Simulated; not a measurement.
# YbZn2P2: what the fields show

Input file:

```
crystal:
  lattice:
    - [3.9676422391, 0.0, 0.0]
    - [-1.9838211196, 3.4360789722, 0.0]
    - [0.0, 0.0, 6.4829509537]
  atoms:
    - { symbol: Yb, position: [0.0, 0.0, 0.0] }
    - { symbol: Zn, position: [0.6666666667, 0.3333333333, 0.3619236299] }
    - { symbol: Zn, position: [0.3333333333, 0.6666666667, 0.6380763701] }
    - { symbol: P, position: [0.6666666667, 0.3333333333, 0.744948651] }
    - { symbol: P, position: [0.3333333333, 0.6666666667, 0.255051349] }
basis:
  ecutwfc: 420
kpoints:
  mp_grid: { grid: [12, 12, 6] }
hamiltonian:
  xc: pbe
scf:
  occupations: { method: gaussian, width: 0.1 }
output:
  forces: true
  stress: true
  eigenvalues: true
  write_density: true
  write_potential: true
  elf: true
  volumetric_format: npy
relax:
  adjacent_minimum: "off"
  f_tol: 0.01
  max_steps: 30
  cell: { stress_tol: 0.1, fix: [volume] }
```

Run with:

```sh
dft run input.yaml --threads 1 --pin off --max-ram 2560MiB --backend cpu --events-out ev --progress --plain --runs-dir out
```

Below, planes, directions and counts refer to the conventional cell (a = 3.97 Å, b = 3.97 Å, c = 6.48 Å, α = 90.00°, β = 90.00°, γ = 120.00°).

The fields are those of the relaxed geometry.

Space group P-3m1; a structure from a database of computed crystals, not necessarily the ambient phase; a generated structure, not necessarily the stable one; changed on purpose from its base cell (volume × 0.94, shape and atoms relaxed); computed pressure about 5 GPa in this cell; computed without spin polarisation; no Hubbard U on the f states and no spin–orbit coupling.

All numbers below come from an electronic-structure code, DFT PBE, scalar-relativistic, plane waves, PAW.

Core electrons are frozen (PAW), and the valence fields are smoothed inside the atomic spheres.

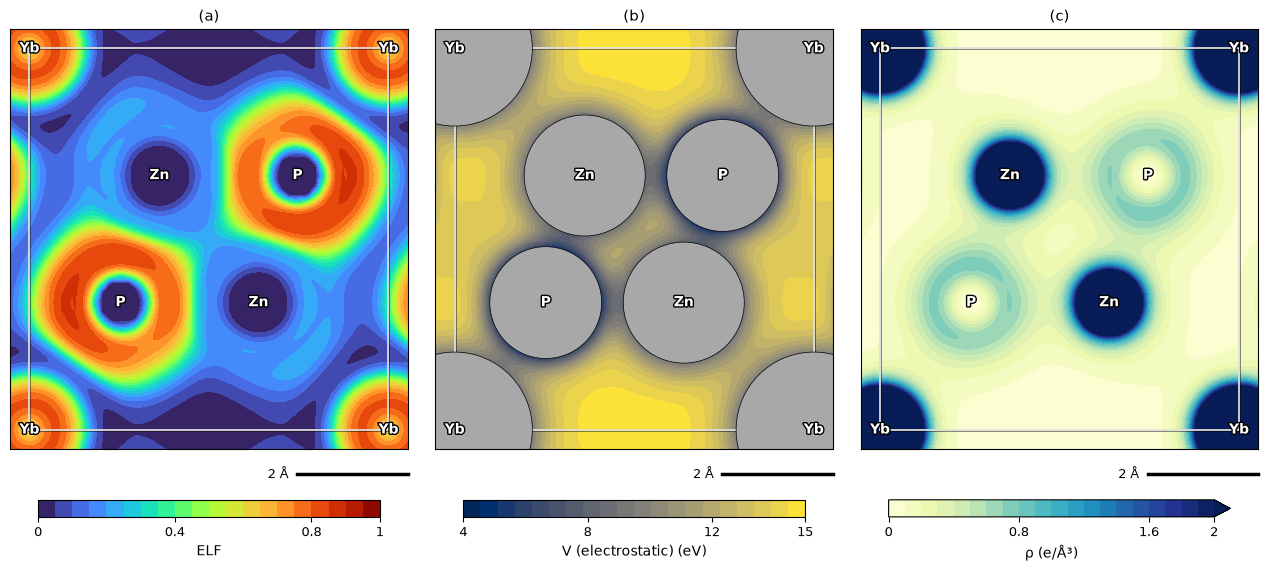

Figure 1. (a) electron localisation function; (b) electrostatic potential (local pseudopotential plus Hartree) felt by an electron; (c) valence charge density (pseudo) on the (110) plane of the conventional cell. Grey discs cover the atomic cores in the potential map.

Interpret the plot.

Atoms in the plane: Yb, Zn and P.
Zn–P (2.40 Å): ρ is about 0.45 e/Å³ halfway; the ELF peaks at about 0.85 in the valence shell of P, 0.8 Å from its nucleus, and is about 0.55 at the midpoint.
Yb–P (2.82 Å): the density is about 0.25 e/Å³ at the midpoint; the ELF peaks at about 0.85 in the valence shell of P, 0.9 Å from its nucleus, and is about 0.25 at the midpoint.
Zn–P (2.49 Å): the density is about 0.37 e/Å³ at the midpoint; the ELF peaks at about 0.80 in the valence shell of P, 0.8 Å from its nucleus, and is about 0.50 at the midpoint.
Between the atoms the lowest density in this plane is 0.02 e/Å³.
The features right at Yb lie inside the PAW spheres, where the map follows smoothed inner orbitals and isn't to be read closely.
Outside the cores the potential energy rises away from the atoms and is highest about 2.5 Å from the nearest atoms; its zero is arbitrary.

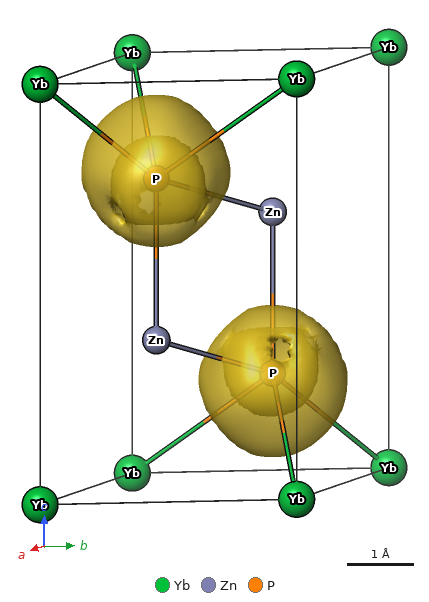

Figure 2. Isosurface of the electron localisation function at 0.75 (yellow), seen slightly off an axis. Core shells and regions of very low density are left out. Sticks mark near contacts.

Describe the localisation domains.

The surface consists of two regions wrapped around P (the valence shell of each), counted in one cell of 5 atoms. Any copies at cell faces, edges or corners count once.

Does the calculation make it a metal, or give it a gap?

It has no gap at the Fermi level at this level of theory.

Run time: the PBE fixed-volume relaxation behind this (5 atoms in its input) needed 91 s on one thread of Arm Neoverse V1, with a peak memory of 0.55 GiB. The host was shared, and the program was a development build.
